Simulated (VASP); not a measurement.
## Molecular dynamics, with input and output: NaI (part 5 of 5)

Continued. System: NaI (disordered cell, 8 atoms in the cell). Method: Kohn-Sham DFT of a periodic cell, PBE, VASP PAW PBE potentials, recommended, no spin polarisation (VASP 6.6.1); cutoff 520 eV, 2×2×2 k-mesh, methfessel-paxton of 0.15 eV. 

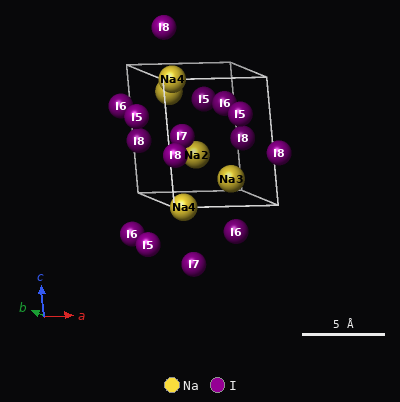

**Figure 1.** The geometry at step 27 of the log (spheres-only view of the cell of the calculation, seen slightly off an axis; bonded neighbours outside the cell are drawn too; atoms are numbered from 1 in the order of the input).

Trajectory as extended XYZ, continued
```
8
Lattice="6.8796 -0.1706 -0.4345 0.7440 6.8996 1.2012 0.4467 0.8487 7.9039" Properties=species:S:1:pos:R:3:forces:R:3 step=14 energy=-15.03303 temperature=140.1
Na    2.5185    4.8039    7.2717   -0.0030   0.0655  -0.5990
Na    3.9179    4.7790    3.1202   -0.1562  -0.1765   0.5497
Na    4.5929    1.4106    1.4521    0.1619  -0.1075   0.1407
Na    1.2703    1.2245    7.8855   -0.3213  -0.0438  -0.2423
I     5.9713    7.3620    6.5588    0.0483  -0.2102   1.0424
I     5.7369    3.7799    6.1237   -0.4689  -0.2153   1.0810
I     1.9039    2.0296    4.3640    0.3249   0.4460  -0.1959
I     7.5603    5.7299    3.9619    0.4144   0.2424  -1.7772
8
Lattice="6.8796 -0.1706 -0.4345 0.7440 6.8996 1.2012 0.4467 0.8487 7.9039" Properties=species:S:1:pos:R:3:forces:R:3 step=15 energy=-15.04177 temperature=146.9
Na    2.5218    4.8069    7.2670   -0.0016   0.0654  -0.5979
Na    3.9181    4.7772    3.1239   -0.1571  -0.1767   0.5487
Na    4.5936    1.4098    1.4533    0.1609  -0.1070   0.1413
Na    1.2684    1.2257    7.8864   -0.3205  -0.0443  -0.2421
I     5.9714    7.3624    6.5590    0.0474  -0.2117   1.0399
I     5.7358    3.7801    6.1247   -0.4683  -0.2123   1.0784
I     1.9030    2.0296    4.3629    0.3269   0.4457  -0.1961
I     7.5618    5.7290    3.9615    0.4126   0.2411  -1.7728
8
Lattice="6.8796 -0.1706 -0.4345 0.7440 6.8996 1.2012 0.4467 0.8487 7.9039" Properties=species:S:1:pos:R:3:forces:R:3 step=16 energy=-15.05125 temperature=152.6
Na    2.5250    4.8098    7.2621   -0.0005   0.0652  -0.5969
Na    3.9182    4.7754    3.1278   -0.1580  -0.1768   0.5478
Na    4.5943    1.4091    1.4547    0.1598  -0.1069   0.1422
Na    1.2663    1.2269    7.8872   -0.3197  -0.0449  -0.2417
I     5.9714    7.3628    6.5593    0.0467  -0.2140   1.0366
I     5.7346    3.7804    6.1258   -0.4668  -0.2084   1.0761
I     1.9021    2.0295    4.3619    0.3286   0.4457  -0.1965
I     7.5633    5.7282    3.9610    0.4101   0.2404  -1.7678
8
Lattice="6.8796 -0.1706 -0.4345 0.7440 6.8996 1.2012 0.4467 0.8487 7.9039" Properties=species:S:1:pos:R:3:forces:R:3 step=17 energy=-15.06139 temperature=156.8
Na    2.5282    4.8127    7.2570    0.0008   0.0657  -0.5959
Na    3.9183    4.7735    3.1318   -0.1588  -0.1770   0.5470
Na    4.5951    1.4083    1.4561    0.1588  -0.1065   0.1429
Na    1.2642    1.2281    7.8878   -0.3190  -0.0454  -0.2415
I     5.9715    7.3632    6.5597    0.0460  -0.2161   1.0333
I     5.7335    3.7805    6.1269   -0.4654  -0.2048   1.0731
I     1.9013    2.0295    4.3608    0.3305   0.4454  -0.1967
I     7.5649    5.7274    3.9604    0.4077   0.2392  -1.7629
8
Lattice="6.8796 -0.1706 -0.4345 0.7440 6.8996 1.2012 0.4467 0.8487 7.9039" Properties=species:S:1:pos:R:3:forces:R:3 step=18 energy=-15.07211 temperature=159.3
Na    2.5312    4.8155    7.2519    0.0018   0.0659  -0.5947
Na    3.9183    4.7716    3.1359   -0.1597  -0.1770   0.5460
Na    4.5960    1.4074    1.4574    0.1580  -0.1063   0.1437
Na    1.2620    1.2292    7.8883   -0.3183  -0.0460  -0.2412
I     5.9716    7.3635    6.5602    0.0453  -0.2185   1.0298
I     5.7323    3.7807    6.1281   -0.4637  -0.2008   1.0705
I     1.9006    2.0296    4.3598    0.3324   0.4452  -0.1971
I     7.5664    5.7266    3.9596    0.4048   0.2384  -1.7576
8
Lattice="6.8796 -0.1706 -0.4345 0.7440 6.8996 1.2012 0.4467 0.8487 7.9039" Properties=species:S:1:pos:R:3:forces:R:3 step=19 energy=-15.08329 temperature=160.0
Na    2.5342    4.8183    7.2466    0.0028   0.0660  -0.5931
Na    3.9182    4.7696    3.1401   -0.1607  -0.1771   0.5447
Na    4.5969    1.4066    1.4589    0.1570  -0.1059   0.1443
Na    1.2597    1.2302    7.8887   -0.3175  -0.0465  -0.2411
I     5.9717    7.3639    6.5607    0.0447  -0.2205   1.0269
I     5.7312    3.7809    6.1294   -0.4623  -0.1971   1.0676
I     1.8998    2.0296    4.3587    0.3341   0.4449  -0.1971
I     7.5679    5.7259    3.9588    0.4023   0.2370  -1.7521
8
Lattice="6.8796 -0.1706 -0.4345 0.7440 6.8996 1.2012 0.4467 0.8487 7.9039" Properties=species:S:1:pos:R:3:forces:R:3 step=20 energy=-15.09485 temperature=158.6
Na    2.5371    4.8210    7.2413    0.0041   0.0665  -0.5926
Na    3.9181    4.7677    3.1444   -0.1616  -0.1770   0.5437
Na    4.5978    1.4057    1.4603    0.1562  -0.1057   0.1451
Na    1.2574    1.2312    7.8890   -0.3169  -0.0471  -0.2409
I     5.9718    7.3641    6.5612    0.0441  -0.2231   1.0235
I     5.7300    3.7810    6.1306   -0.4602  -0.1929   1.0649
I     1.8992    2.0297    4.3578    0.3359   0.4448  -0.1973
I     7.5694    5.7252    3.9578    0.3992   0.2361  -1.7462
8
Lattice="6.8796 -0.1706 -0.4345 0.7440 6.8996 1.2012 0.4467 0.8487 7.9039" Properties=species:S:1:pos:R:3:forces:R:3 step=21 energy=-15.10667 temperature=155.6
Na    2.5398    4.8236    7.2360    0.0053   0.0669  -0.5917
Na    3.9179    4.7658    3.1487   -0.1625  -0.1772   0.5425
Na    4.5987    1.4049    1.4617    0.1553  -0.1055   0.1457
Na    1.2551    1.2321    7.8892   -0.3163  -0.0476  -0.2409
I     5.9719    7.3644    6.5618    0.0439  -0.2256   1.0197
I     5.7289    3.7811    6.1319   -0.4583  -0.1886   1.0618
I     1.8986    2.0298    4.3568    0.3375   0.4444  -0.1975
I     7.5708    5.7246    3.9568    0.3962   0.2353  -1.7404
8
Lattice="6.8796 -0.1706 -0.4345 0.7440 6.8996 1.2012 0.4467 0.8487 7.9039" Properties=species:S:1:pos:R:3:forces:R:3 step=22 energy=-15.11865 temperature=151.0
Na    2.5424    4.8261    7.2308    0.0059   0.0667  -0.5897
Na    3.9176    4.7639    3.1530   -0.1636  -0.1773   0.5413
Na    4.5997    1.4040    1.4631    0.1546  -0.1052   0.1464
Na    1.2528    1.2330    7.8892   -0.3157  -0.0483  -0.2408
I     5.9720    7.3646    6.5625    0.0432  -0.2278   1.0166
I     5.7278    3.7812    6.1332   -0.4561  -0.1849   1.0588
I     1.8980    2.0300    4.3559    0.3395   0.4445  -0.1976
I     7.5722    5.7240    3.9557    0.3931   0.2341  -1.7352
8
Lattice="6.8796 -0.1706 -0.4345 0.7440 6.8996 1.2012 0.4467 0.8487 7.9039" Properties=species:S:1:pos:R:3:forces:R:3 step=23 energy=-15.13071 temperature=145.2
Na    2.5448    4.8285    7.2256    0.0067   0.0668  -0.5886
Na    3.9173    4.7621    3.1573   -0.1645  -0.1776   0.5399
Na    4.6006    1.4032    1.4644    0.1539  -0.1051   0.1471
Na    1.2504    1.2338    7.8892   -0.3152  -0.0488  -0.2408
I     5.9721    7.3648    6.5632    0.0432  -0.2305   1.0128
I     5.7268    3.7812    6.1345   -0.4539  -0.1806   1.0559
I     1.8975    2.0301    4.3550    0.3408   0.4439  -0.1976
I     7.5735    5.7235    3.9545    0.3897   0.2335  -1.7290
8
Lattice="6.8796 -0.1706 -0.4345 0.7440 6.8996 1.2012 0.4467 0.8487 7.9039" Properties=species:S:1:pos:R:3:forces:R:3 step=24 energy=-15.14277 temperature=138.6
Na    2.5471    4.8307    7.2205    0.0077   0.0671  -0.5879
Na    3.9170    4.7603    3.1615   -0.1653  -0.1779   0.5388
Na    4.6016    1.4023    1.4658    0.1533  -0.1049   0.1475
Na    1.2481    1.2345    7.8891   -0.3149  -0.0493  -0.2407
I     5.9722    7.3650    6.5639    0.0428  -0.2326   1.0098
I     5.7257    3.7813    6.1358   -0.4518  -0.1768   1.0532
I     1.8971    2.0303    4.3541    0.3426   0.4439  -0.1977
I     7.5748    5.7230    3.9533    0.3866   0.2324  -1.7234
8
Lattice="6.8796 -0.1706 -0.4345 0.7440 6.8996 1.2012 0.4467 0.8487 7.9039" Properties=species:S:1:pos:R:3:forces:R:3 step=25 energy=-15.15476 temperature=131.6
Na    2.5492    4.8328    7.2156    0.0081   0.0670  -0.5862
Na    3.9166    4.7586    3.1656   -0.1662  -0.1779   0.5377
Na    4.6025    1.4015    1.4671    0.1526  -0.1047   0.1481
Na    1.2459    1.2352    7.8888   -0.3145  -0.0498  -0.2408
I     5.9722    7.3652    6.5647    0.0430  -0.2351   1.0062
I     5.7247    3.7813    6.1371   -0.4494  -0.1727   1.0502
I     1.8967    2.0306    4.3533    0.3438   0.4435  -0.1978
I     7.5760    5.7226    3.9520    0.3834   0.2318  -1.7176
8
Lattice="6.8796 -0.1706 -0.4345 0.7440 6.8996 1.2012 0.4467 0.8487 7.9039" Properties=species:S:1:pos:R:3:forces:R:3 step=26 energy=-15.16663 temperature=124.6
Na    2.5511    4.8348    7.2107    0.0085   0.0667  -0.5848
Na    3.9161    4.7569    3.1696   -0.1670  -0.1780   0.5364
Na    4.6035    1.4007    1.4683    0.1521  -0.1046   0.1486
Na    1.2436    1.2357    7.8885   -0.3142  -0.0503  -0.2409
I     5.9723    7.3653    6.5654    0.0424  -0.2373   1.0031
I     5.7238    3.7813    6.1383   -0.4472  -0.1692   1.0474
I     1.8964    2.0308    4.3526    0.3455   0.4435  -0.1977
I     7.5772    5.7222    3.9507    0.3804   0.2307  -1.7124
8
Lattice="6.8796 -0.1706 -0.4345 0.7440 6.8996 1.2012 0.4467 0.8487 7.9039" Properties=species:S:1:pos:R:3:forces:R:3 step=27 energy=-15.17835 temperature=117.7
Na    2.5530    4.8367    7.2061    0.0089   0.0666  -0.5832
Na    3.9157    4.7553    3.1736   -0.1675  -0.1781   0.5350
Na    4.6044    1.3999    1.4696    0.1516  -0.1044   0.1490
Na    1.2415    1.2363    7.8882   -0.3140  -0.0507  -0.2411
I     5.9724    7.3654    6.5662    0.0428  -0.2396   0.9998
I     5.7229    3.7813    6.1396   -0.4450  -0.1653   1.0448
I     1.8961    2.0310    4.3519    0.3464   0.4428  -0.1976
I     7.5783    5.7219    3.9494    0.3771   0.2303  -1.7062
8
Lattice="6.8796 -0.1706 -0.4345 0.7440 6.8996 1.2012 0.4467 0.8487 7.9039" Properties=species:S:1:pos:R:3:forces:R:3 step=28 energy=-15.18989 temperature=111.2
Na    2.5546    4.8384    7.2015    0.0091   0.0664  -0.5819
Na    3.9152    4.7537    3.1774   -0.1681  -0.1782   0.5338
Na    4.6053    1.3992    1.4707    0.1513  -0.1043   0.1495
Na    1.2393    1.2367    7.8877   -0.3140  -0.0511  -0.2413
I     5.9725    7.3654    6.5670    0.0426  -0.2418   0.9967
I     5.7220    3.7813    6.1408   -0.4426  -0.1617   1.0421
I     1.8959    2.0313    4.3512    0.3479   0.4429  -0.1977
I     7.5793    5.7216    3.9480    0.3741   0.2294  -1.7013
8
Lattice="6.8796 -0.1706 -0.4345 0.7440 6.8996 1.2012 0.4467 0.8487 7.9039" Properties=species:S:1:pos:R:3:forces:R:3 step=29 energy=-15.20126 temperature=105.3
Na    2.5562    4.8400    7.1971    0.0093   0.0662  -0.5807
Na    3.9147    4.7522    3.1812   -0.1685  -0.1783   0.5326
Na    4.6062    1.3984    1.4719    0.1509  -0.1042   0.1499
Na    1.2372    1.2371    7.8872   -0.3139  -0.0515  -0.2415
I     5.9725    7.3655    6.5678    0.0427  -0.2440   0.9936
I     5.7212    3.7813    6.1420   -0.4403  -0.1581   1.0396
I     1.8957    2.0316    4.3506    0.3490   0.4425  -0.1974
I     7.5803    5.7213    3.9467    0.3709   0.2290  -1.6957
8
Lattice="6.8796 -0.1706 -0.4345 0.7440 6.8996 1.2012 0.4467 0.8487 7.9039" Properties=species:S:1:pos:R:3:forces:R:3 step=30 energy=-15.21244 temperature=100.0
Na    2.5576    4.8415    7.1928    0.0095   0.0660  -0.5796
Na    3.9141    4.7507    3.1848   -0.1690  -0.1785   0.5316
Na    4.6071    1.3977    1.4730    0.1506  -0.1042   0.1503
Na    1.2352    1.2374    7.8867   -0.3139  -0.0519  -0.2417
I     5.9726    7.3655    6.5686    0.0427  -0.2461   0.9906
I     5.7204    3.7813    6.1431   -0.4381  -0.1547   1.0371
I     1.8955    2.0318    4.3500    0.3502   0.4424  -0.1974
I     7.5812    5.7211    3.9453    0.3680   0.2282  -1.6908
8
Lattice="6.8796 -0.1706 -0.4345 0.7440 6.8996 1.2012 0.4467 0.8487 7.9039" Properties=species:S:1:pos:R:3:forces:R:3 step=31 energy=-15.22346 temperature=95.4
Na    2.5589    4.8430    7.1886    0.0098   0.0658  -0.5787
Na    3.9135    4.7493    3.1884   -0.1694  -0.1787   0.5304
Na    4.6080    1.3970    1.4741    0.1502  -0.1041   0.1507
Na    1.2332    1.2377    7.8861   -0.3138  -0.0522  -0.2420
I     5.9727    7.3655    6.5694    0.0430  -0.2481   0.9877
I     5.7196    3.7812    6.1443   -0.4357  -0.1514   1.0346
I     1.8954    2.0321    4.3494    0.3511   0.4420  -0.1973
I     7.5821    5.7210    3.9439    0.3650   0.2277  -1.6856
8
Lattice="6.8796 -0.1706 -0.4345 0.7440 6.8996 1.2012 0.4467 0.8487 7.9039" Properties=species:S:1:pos:R:3:forces:R:3 step=32 energy=-15.23433 temperature=91.4
Na    2.5601    4.8443    7.1846    0.0100   0.0656  -0.5777
Na    3.9129    4.7480    3.1918   -0.1698  -0.1790   0.5292
Na    4.6088    1.3963    1.4752    0.1500  -0.1040   0.1511
Na    1.2313    1.2380    7.8854   -0.3139  -0.0525  -0.2423
I     5.9727    7.3655    6.5702    0.0432  -0.2501   0.9847
I     5.7189    3.7812    6.1454   -0.4335  -0.1482   1.0323
I     1.8954    2.0324    4.3489    0.3521   0.4417  -0.1972
I     7.5829    5.7208    3.9425    0.3621   0.2274  -1.6806
8
Lattice="6.8796 -0.1706 -0.4345 0.7440 6.8996 1.2012 0.4467 0.8487 7.9039" Properties=species:S:1:pos:R:3:forces:R:3 step=33 energy=-15.24506 temperature=88.1
Na    2.5612    4.8455    7.1806    0.0101   0.0654  -0.5766
Na    3.9123    4.7467    3.1953   -0.1702  -0.1793   0.5281
Na    4.6097    1.3956    1.4762    0.1498  -0.1039   0.1514
Na    1.2293    1.2382    7.8847   -0.3139  -0.0527  -0.2426
I     5.9728    7.3654    6.5710    0.0431  -0.2519   0.9821
I     5.7182    3.7811    6.1465   -0.4313  -0.1451   1.0300
I     1.8953    2.0327    4.3484    0.3533   0.4417  -0.1970
I     7.5837    5.7207    3.9411    0.3593   0.2265  -1.6759
8
Lattice="6.8796 -0.1706 -0.4345 0.7440 6.8996 1.2012 0.4467 0.8487 7.9039" Properties=species:S:1:pos:R:3:forces:R:3 step=34 energy=-15.25568 temperature=85.5
Na    2.5622    4.8467    7.1768    0.0101   0.0652  -0.5756
Na    3.9117    4.7454    3.1986   -0.1705  -0.1795   0.5272
Na    4.6105    1.3950    1.4772    0.1497  -0.1039   0.1517
Na    1.2274    1.2384    7.8840   -0.3140  -0.0530  -0.2429
I     5.9729    7.3654    6.5719    0.0438  -0.2539   0.9791
I     5.7175    3.7811    6.1476   -0.4290  -0.1419   1.0278
I     1.8953    2.0330    4.3479    0.3537   0.4410  -0.1968
I     7.5844    5.7206    3.9397    0.3564   0.2266  -1.6706
8
Lattice="6.8796 -0.1706 -0.4345 0.7440 6.8996 1.2012 0.4467 0.8487 7.9039" Properties=species:S:1:pos:R:3:forces:R:3 step=35 energy=-15.26621 temperature=83.4
Na    2.5632    4.8478    7.1730    0.0102   0.0649  -0.5745
Na    3.9111    4.7441    3.2019   -0.1709  -0.1798   0.5262
Na    4.6114    1.3943    1.4782    0.1495  -0.1039   0.1520
Na    1.2256    1.2385    7.8832   -0.3141  -0.0532  -0.2432
I     5.9729    7.3653    6.5727    0.0438  -0.2557   0.9764
I     5.7169    3.7810    6.1487   -0.4268  -0.1389   1.0256
I     1.8953    2.0333    4.3475    0.3548   0.4410  -0.1967
I     7.5851    5.7205    3.9383    0.3537   0.2258  -1.6661
8
Lattice="6.8796 -0.1706 -0.4345 0.7440 6.8996 1.2012 0.4467 0.8487 7.9039" Properties=species:S:1:pos:R:3:forces:R:3 step=36 energy=-15.27667 temperature=81.9
Na    2.5640    4.8488    7.1692    0.0101   0.0646  -0.5733
Na    3.9104    4.7429    3.2052   -0.1712  -0.1801   0.5252
Na    4.6122    1.3937    1.4792    0.1494  -0.1038   0.1523
Na    1.2237    1.2386    7.8824   -0.3142  -0.0534  -0.2436
I     5.9730    7.3652    6.5735    0.0442  -0.2574   0.9737
I     5.7162    3.7810    6.1498   -0.4247  -0.1360   1.0234
I     1.8954    2.0337    4.3471    0.3555   0.4406  -0.1965
I     7.5858    5.7205    3.9369    0.3509   0.2255  -1.6613
8
Lattice="6.8796 -0.1706 -0.4345 0.7440 6.8996 1.2012 0.4467 0.8487 7.9039" Properties=species:S:1:pos:R:3:forces:R:3 step=37 energy=-15.28709 temperature=80.9
Na    2.5649    4.8498    7.1656    0.0100   0.0643  -0.5721
Na    3.9097    4.7417    3.2084   -0.1716  -0.1803   0.5242
Na    4.6130    1.3930    1.4801    0.1493  -0.1038   0.1525
Na    1.2219    1.2387    7.8815   -0.3143  -0.0536  -0.2439
I     5.9730    7.3651    6.5744    0.0445  -0.2592   0.9710
I     5.7156    3.7809    6.1509   -0.4225  -0.1331   1.0212
I     1.8954    2.0340    4.3467    0.3563   0.4404  -0.1963
I     7.5865    5.7205    3.9354    0.3482   0.2252  -1.6566
8
Lattice="6.8796 -0.1706 -0.4345 0.7440 6.8996 1.2012 0.4467 0.8487 7.9039" Properties=species:S:1:pos:R:3:forces:R:3 step=38 energy=-15.29749 temperature=80.4
Na    2.5656    4.8508    7.1619    0.0099   0.0639  -0.5710
Na    3.9090    4.7405    3.2116   -0.1719  -0.1806   0.5232
Na    4.6139    1.3924    1.4811    0.1493  -0.1038   0.1528
Na    1.2200    1.2387    7.8806   -0.3145  -0.0538  -0.2442
I     5.9731    7.3650    6.5752    0.0445  -0.2609   0.9685
I     5.7150    3.7808    6.1519   -0.4203  -0.1303   1.0191
I     1.8955    2.0343    4.3463    0.3572   0.4403  -0.1961
I     7.5871    5.7205    3.9340    0.3455   0.2246  -1.6520
8
Lattice="6.8796 -0.1706 -0.4345 0.7440 6.8996 1.2012 0.4467 0.8487 7.9039" Properties=species:S:1:pos:R:3:forces:R:3 step=39 energy=-15.30790 temperature=80.3
Na    2.5663    4.8517    7.1583    0.0099   0.0637  -0.5699
Na    3.9083    4.7393    3.2148   -0.1722  -0.1809   0.5223
Na    4.6147    1.3918    1.4820    0.1493  -0.1038   0.1530
Na    1.2182    1.2387    7.8797   -0.3146  -0.0540  -0.2445
I     5.9731    7.3649    6.5761    0.0449  -0.2626   0.9658
I     5.7144    3.7807    6.1530   -0.4181  -0.1274   1.0170
I     1.8956    2.0347    4.3459    0.3579   0.4400  -0.1959
I     7.5877    5.7205    3.9325    0.3427   0.2243  -1.6474
```

The run was set up as follows.

INCAR
```
PREC = Accurate
ENCUT = 520
EDIFF = 1E-5
ISMEAR = 1
SIGMA = 0.15
LREAL = False
LASPH = True
NELM = 100
ALGO = Normal
ISIF = 2
LWAVE = False
LCHARG = False
GGA = PE
IBRION = 0
NSW = 40
POTIM = 1.0
TEBEG = 100.0
TEEND = 100.0
ISYM = 0
NELMIN = 4
RANDOM_SEED = 954854 0 0
MDALGO = 2
SMASS = 0
```

KPOINTS
```
Automatic mesh
0
Gamma
  2 2 2
```

POSCAR
```
NaI
1.0
    6.8796250000     -0.1705820000     -0.4344580000
    0.7439580000      6.8995950000      1.2011900000
    0.4467310000      0.8486790000      7.9038960000
Na I
4 4
Direct
    0.2403540000      0.5924090000      0.8481540000
    0.4753860000      0.6680490000      0.3159760000
    0.6337270000      0.1979150000      0.1869630000
    0.1159990000      0.0554840000      0.9927850000
    0.7135770000      0.9952130000      0.7184400000
    0.7361270000      0.4740090000      0.7425060000
    0.2190550000      0.2350310000      0.5301050000
    0.9814130000      0.8036110000      0.4319790000
```

Launch command:
```bash
cat potpaw_PBE.64/Na_pv/POTCAR potpaw_PBE.64/I/POTCAR > POTCAR
mpirun -np 1 vasp_std > vasp.out
```

Results in brief

| quantity | value |
| --- | --- |
| outcome | finished |
| mean temperature over the second half | 110 K |
| trajectory | 40 frames kept |
| electrons treated | 56 |
| potential energy (free energy of the electrons) (last step) | −15.3079 eV |
| Fermi energy of the self-consistent step (last step) | 1.505 eV |
| pressure (without the kinetic term) (last step) | −0.85 GPa |
| final volume (last step) | 370.13 Å³ |
| largest force (length of the vector) (last step) | 1.698 eV/Å |
| hardware | 1 thread of Intel Xeon (Granite Rapids), 64 GiB of memory available, shared host |
| wall time | 11 min |
| peak memory | 0.59 GiB |

Points of doubt noted for this run: smearing forms differ.
